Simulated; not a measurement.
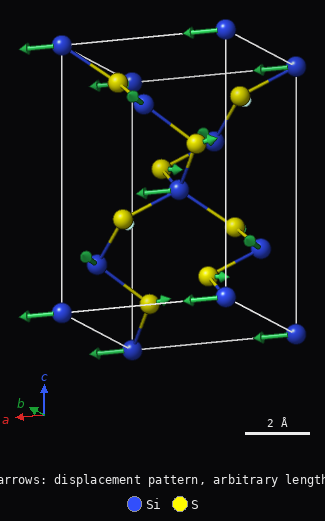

One vibrational mode of a crystal of SiS2 (a generated structure) at the zone centre. The green arrows are the displacements of the atoms (eigenvector over the root of the mass), of arbitrary overall length and sign. The picture is a ball-and-stick view of the conventional cell (2 times the calculation's cell), seen from a free direction. Lengths and directions refer to the drawn axes.

Level of theory: DFT PBE, scalar-relativistic, plane waves, PAW. Settings: plane-wave cutoff 420 eV; k-point mesh 6 × 6 × 6; occupations fixed; no spin polarisation.

Frequencies are those without the non-analytic (LO–TO) term.

Q: Give the symmetry, activity and frequency of this mode.

A: This is the E mode (doubly degenerate; one member of the set is drawn) at 526 cm⁻¹, the highest optical level, infrared- and Raman-active by symmetry. The kinetic energy is shared as Si 69 %, S 31 %. Its infrared intensity is 6.5 (D/Å)²/amu for the set.

The PBE phonon run behind this needed 13 min of wall time on one thread of Arm Neoverse V2, with a peak memory of 1.6 GiB. Launch command: `dft run input.yaml --threads 1 --pin off --max-ram 2560MiB --backend cpu --events-out ev --progress --plain --runs-dir out`. The host was shared with other jobs. The program was a development build.
